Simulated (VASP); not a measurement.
**Geometry relaxation, with input and output: WCl$_{5}$ (part 5 of 5)**

The same run, continued: WCl$_{5}$ (6 atoms in the cell); Kohn-Sham DFT of a periodic cell, PBE, VASP PAW PBE potentials, recommended, no spin polarisation (VASP 6.6.1); cutoff 520 eV, 3×3×3 k-mesh, Gaussian smearing of 0.15 eV. The structure was made by swapping elements on the sites of another compound; it need not be a known phase. The run did not end well.

Geometry of the input (Å; fractional positions):
```
2.8606  1.6516  5.3792
-2.8606  1.6516  5.3792
0.0000  -3.3031  5.3792
W  0.0000  0.0000  0.0000
Cl 0.1766  0.5000  0.8234
Cl 0.5000  0.8234  0.1766
Cl 0.8234  0.1766  0.5000
Cl 0.3314  0.3314  0.3314
Cl 0.6686  0.6686  0.6686
```

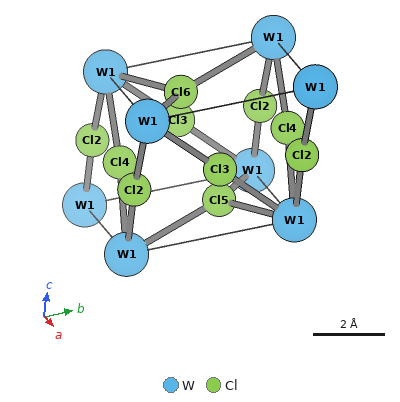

**Figure 1.** The geometry at step 21 of the log (ball-and-stick view of the reduced cell, seen slightly off an axis; atoms are numbered from 1 in the order of the input).

## Trajectory as extended XYZ, continued
```
6
Lattice="2.5658 1.4814 4.6008 -2.5658 1.4814 4.6008 -0.0000 -2.9627 4.6008" Properties=species:S:1:pos:R:3:forces:R:3 step=18 energy=-17.49990
W     0.0000    0.0000    0.0000    0.0000   0.0000   0.0000
Cl   -1.1066   -1.9167    6.9012   -0.1876  -0.3249   0.0000
Cl   -1.1066    1.9167    6.9012   -0.1876   0.3249   0.0000
Cl    2.2132    0.0000    6.9012    0.3752   0.0000   0.0000
Cl    0.0000    0.0000    4.9616    0.0000   0.0000   0.0509
Cl    0.0000    0.0000    8.8409    0.0000   0.0000  -0.0509
6
Lattice="2.5730 1.4855 4.5738 -2.5730 1.4855 4.5738 -0.0000 -2.9710 4.5738" Properties=species:S:1:pos:R:3:forces:R:3 step=19 energy=-17.52804
W    -2.5730   -1.4855    9.1475    0.0000   0.0000   0.0000
Cl   -1.1270   -1.9520    6.8606   -0.1929  -0.3341   0.0000
Cl   -1.1270    1.9520    6.8606   -0.1929   0.3341   0.0000
Cl    2.2540    0.0000    6.8606    0.3858   0.0000   0.0000
Cl    0.0000    0.0000    4.9518    0.0000   0.0000   0.0579
Cl    0.0000    0.0000    8.7695    0.0000   0.0000  -0.0579
6
Lattice="2.5873 1.4938 4.5196 -2.5873 1.4938 4.5196 -0.0000 -2.9875 4.5196" Properties=species:S:1:pos:R:3:forces:R:3 step=20 energy=-17.58167
W     0.0000    0.0000    0.0000    0.0000   0.0000   0.0000
Cl   -1.1679   -2.0229    6.7794   -0.1837  -0.3182   0.0000
Cl   -1.1679    2.0229    6.7794   -0.1837   0.3182   0.0000
Cl    2.3358    0.0000    6.7794    0.3674   0.0000   0.0000
Cl    0.0000    0.0000    4.9317    0.0000   0.0000   0.0402
Cl    0.0000    0.0000    8.6272    0.0000   0.0000  -0.0402
6
Lattice="2.6159 1.5103 4.4114 -2.6159 1.5103 4.4114 -0.0000 -3.0206 4.4114" Properties=species:S:1:pos:R:3:forces:R:3 step=21 energy=-17.64556
W    -2.6159   -1.5103    8.8227    0.0000   0.0000   0.0000
Cl   -1.2505   -2.1659    6.6170   -0.1314  -0.2275   0.0000
Cl   -1.2505    2.1659    6.6170   -0.1314   0.2275   0.0000
Cl    2.5010    0.0000    6.6170    0.2627   0.0000   0.0000
Cl    0.0000    0.0000    4.8897    0.0000   0.0000  -0.0914
Cl    0.0000    0.0000    8.3444    0.0000   0.0000   0.0914
6
Lattice="2.6732 1.5434 4.1948 -2.6732 1.5434 4.1948 -0.0000 -3.0868 4.1948" Properties=species:S:1:pos:R:3:forces:R:3 step=22 energy=-17.36295
W     0.0000    0.0000    0.0000    0.0000   0.0000   0.0000
Cl    1.2545    2.1729    6.2922    0.1569   0.2717   0.0000
Cl    1.2545   -2.1729    6.2922    0.1569  -0.2717   0.0000
Cl   -2.5091    0.0000    6.2922   -0.3138   0.0000   0.0000
Cl    0.0000    0.0000    4.7980    0.0000   0.0000  -1.0923
Cl    0.0000    0.0000    7.7864    0.0000   0.0000   1.0923
6
Lattice="2.6225 1.5141 4.3866 -2.6225 1.5141 4.3866 -0.0000 -3.0282 4.3866" Properties=species:S:1:pos:R:3:forces:R:3 step=23 energy=-17.65238
W     0.0000    0.0000    0.0000    0.0000   0.0000   0.0000
Cl   -1.2720   -2.2032    6.5799   -0.0948  -0.1642   0.0000
Cl   -1.2720    2.2032    6.5799   -0.0948   0.1642   0.0000
Cl    2.5440    0.0000    6.5799    0.1896   0.0000   0.0000
Cl    0.0000    0.0000    4.8729    0.0000   0.0000  -0.1127
Cl    0.0000    0.0000    8.2869    0.0000   0.0000   0.1127
```

## What the run reported

| quantity | value |
| --- | --- |
| outcome | not converged |
| space group (tolerance 0.01 Å) | R32 (155) |
| electrons treated | 49 |
| free energy | −17.6524 eV |
| Fermi energy | 6.210 eV |
| gap on the k-point mesh | none (metallic) |
| pressure | 5.76 GPa |
| final volume | 104.51 Å³ |
| largest force (length of the vector) at the end | 0.190 eV/Å |
| final cell | a = 5.330 Å, b = 5.330 Å, c = 5.330 Å, α = 58.94°, β = 58.94°, γ = 58.94° |
| hardware | 1 thread of Intel Xeon (Sapphire Rapids), 360 GiB of memory available, shared host |
| wall time | 5.3 min |
| peak memory | 0.22 GiB |

The run did not converge. Its last values aren't those of a finished run.
